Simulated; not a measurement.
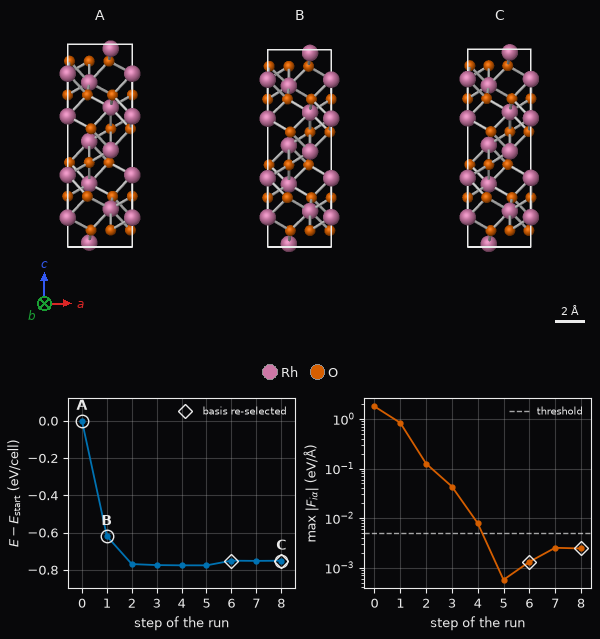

Frames of a relaxation of solid Rh2O3 (built on the corundum type), marked on the history of the run. Style: ball-and-stick. Shown: the conventional cell (3 times the calculation's cell), along the b axis. Lengths and directions refer to the drawn axes.

Theory: DFT, PBE, plane waves, PAW.

The input:
```yaml
crystal:
  lattice:
    - [2.642365, 1.525570144, 4.7914885333]
    - [-2.642365, 1.525570144, 4.7914885333]
    - [0.0, -3.0511402881, 4.7914885333]
  atoms:
    - { symbol: Rh, position: [0.855, 0.855, 0.855] }
    - { symbol: Rh, position: [0.355, 0.355, 0.355] }
    - { symbol: Rh, position: [0.145, 0.145, 0.145] }
    - { symbol: Rh, position: [0.645, 0.645, 0.645] }
    - { symbol: O, position: [0.445, 0.055, 0.75] }
    - { symbol: O, position: [0.055, 0.75, 0.445] }
    - { symbol: O, position: [0.555, 0.945, 0.25] }
    - { symbol: O, position: [0.25, 0.555, 0.945] }
    - { symbol: O, position: [0.945, 0.25, 0.555] }
    - { symbol: O, position: [0.75, 0.445, 0.055] }
kpoints:
  mp_grid: { grid: [6, 6, 6] }
hamiltonian:
  xc: pbe
scf:
  occupations: { method: fermi_dirac, width: 0.02 }
relax:
  f_tol: 0.005
  cell: {}
```

Run as
```bash
dft run input.yaml --threads 2 --pin off --max-ram 18432MiB --backend cpu --events-out ev --progress --plain --runs-dir out
```

**What happens along the run?**

The energy falls by 0.750 eV per cell of the calculation in 6 accepted moves (8 points after the start). Largest force component: 1.8 eV/Å at the start, 0.0024 eV/Å at the end. Pressure: −12.82 GPa at the start and 0.01 GPa at the end. At 2 points the geometry stayed and the basis and grid were re-selected for the new cell (energy shift of 25.0 meV per cell of the calculation at most each time). The largest moves relative to the cell, 0.081 Å, are those of Rh1, Rh2, Rh3 and Rh4. Rh4 goes along +c. By element the largest moves are Rh 0.081 Å, O 0.028 Å. The drawn cell changes as follows: a = b 5.285 → 5.175 Å (−2.1 %), c 14.374 → 14.024 Å (−2.4 %); the volume changes by −6.4 %. Among the contacts that change: Rh1–Rh4 3.019 → 2.783 Å, Rh1–O10 2.208 → 2.084 Å, Rh1–O7 2.043 → 2.050 Å. Among the angles between lasting bonds that change: O5–Rh2–O8 162.3° → 165.1°, Rh2–O7–Rh3 86.2° → 83.8°, O5–Rh2–O6 102.6° → 100.4°. The space group stays R-3c (No. 167). Energy changes below include the shifts from bases selected anew. From step 0 to 1: Rh atoms move most (0.09 Å), volume −5.9 %, energy −0.619 eV per cell of the calculation. From step 1 to 8: O atoms move most (0.06 Å), volume −0.6 %, energy −0.132 eV per cell of the calculation.

The PBE relaxation behind this (10 atoms in its input) took 32 s (wall time) on 2 threads of AMD EPYC 7R13 (Zen 3), with a peak memory of 0.67 GiB. The host was shared with other jobs. The program was a development build.
